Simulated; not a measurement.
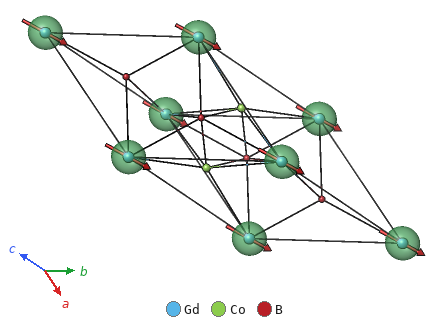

*GdCo2B2. Isosurface of the size of the magnetisation density at 2 e/Å³ (green), with the spin moments of the magnetic sites as arrows; seen at an oblique angle.*

Space group I4/mmm; started from the ThCr2Si2 prototype; changed on purpose from its base cell (volume × 1.040); computed pressure about −5 GPa in this cell.

Method: DFT PBE, spin-orbit coupling, plane waves, PAW.

The density is the valence pseudo-density of a PAW calculation; it isn't the true density close to the nuclei.

```cif
data_structure
_symmetry_space_group_name_H-M 'P 1'
_symmetry_Int_Tables_number 1
_cell_length_a 5.5085
_cell_length_b 5.5085
_cell_length_c 5.5085
_cell_angle_alpha 141.990
_cell_angle_beta 141.990
_cell_angle_gamma 54.844
_cell_volume 62.94
loop_
_atom_site_label
_atom_site_type_symbol
_atom_site_fract_x
_atom_site_fract_y
_atom_site_fract_z
_atom_site_occupancy
Gd1 Gd 0.00000 0.00000 0.00000 1
Co1 Co 0.75000 0.25000 0.50000 1
Co2 Co 0.25000 0.75000 0.50000 1
B1 B 0.34131 0.34131 0.00000 1
B2 B 0.65869 0.65869 0.00000 1
```

> Describe the magnetic structure.

Spin moments: Gd 6.6 μB. There is one magnetic site in the cell, along [1 1 0] of the cell.

The PBE fixed-volume relaxation with spin-orbit coupling behind this (5 atoms in its input) took 1.8 min of wall time on 4 threads of AMD EPYC 9R45 (Zen 5), with a peak memory of 1.8 GiB. Launch command: `dft run input.yaml --threads 4 --pin off --max-ram 8192MiB --backend cpu --events-out ev --progress --plain --runs-dir out`. The host was shared with other jobs. The program was a development build.
